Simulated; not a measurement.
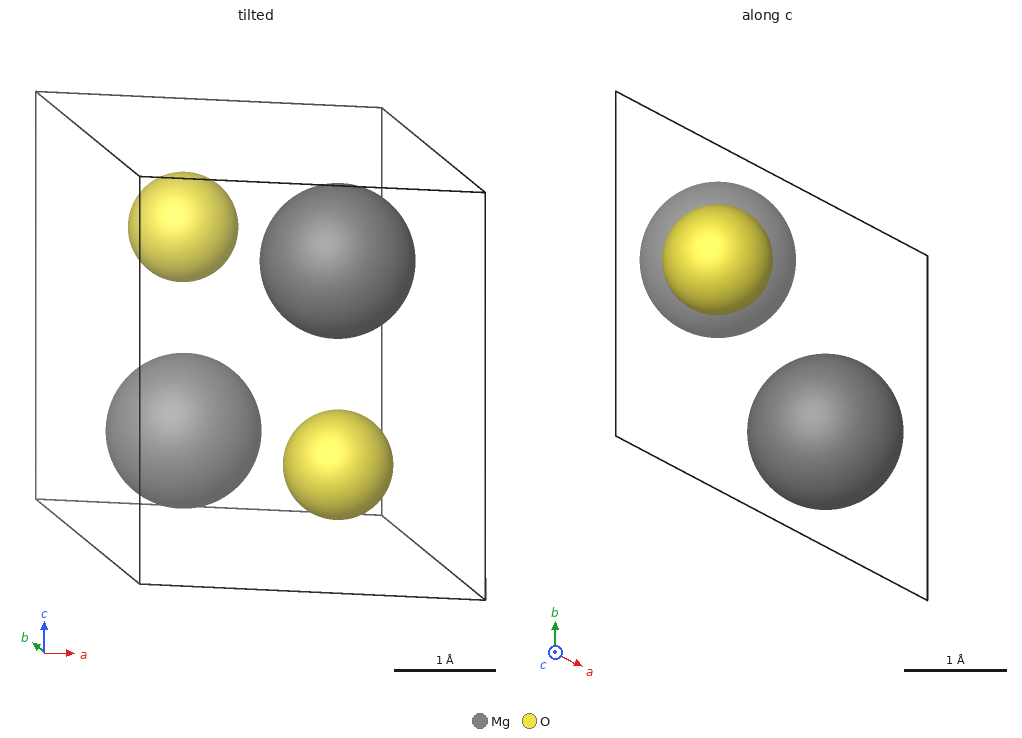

A spheres-only rendering, viewed slightly off an axis and along the c axis. The lines enclose the simulation cell; boundary atoms appear with their images.

The calculation's input:
```yaml
crystal:
  lattice:
    - [3.484019785, 0.0872746956, 0.0]
    - [-1.666427789, 2.9736122933, 0.0]
    - [0.0, 0.0, 4.185320444]
  atoms:
    - { symbol: Mg, position: [0.3274900004, 0.6670421619, 0.25] }
    - { symbol: Mg, position: [0.6725099996, 0.3329578381, 0.75] }
    - { symbol: O, position: [0.673884572, 0.3328658332, 0.25] }
    - { symbol: O, position: [0.326115428, 0.6671341668, 0.75] }
kpoints:
  mp_grid: { grid: [6, 6, 4] }
  band_path:
    path:
      - [0.0, 0.0, 0.0]
      - [0.5, 0.0, 0.0]
      - [0.3333333333, 0.3333333333, 0.0]
      - [0.0, 0.0, 0.5]
      - [0.5, 0.0, 0.5]
      - [0.3333333333, 0.3333333333, 0.5]
    npoints: 1
hamiltonian:
  xc: hse06
scf:
  occupations: { method: fixed }
  n_extra_bands: 5
output:
  forces: true
  stress: true
  eigenvalues: true
```
Run as:
```sh
dft run input.yaml --threads 4 --pin off --max-ram 3686MiB --backend cpu --events-out ev --progress --plain --runs-dir out
```

All computed values are from the program, DFT, HSE06, plane waves, PAW. Settings: a kinetic-energy cutoff of 420 eV, a 6×6×4 k-point grid, no spin polarisation.

**What is the band gap, if any?**

An insulator at this level, with a gap of 5.04 eV, direct.

**What is the computed pressure?**

The computed pressure is -0.2 GPa (stretched: it would shrink). The stress isn't hydrostatic: its largest component is 1.7 GPa in size.

The model was built from a structure type filled with these elements by a generator (whether the compound takes this form wasn't checked). The cell was then strained or its atoms displaced on purpose. It was run through an electronic-structure code as a DFT input.

Run time: the HSE06 single point behind this (4 atoms in its input) took 43 s (wall time) on 4 threads of Arm Neoverse N1, with a peak memory of 1.2 GiB. The host was shared, and the program was a development build.
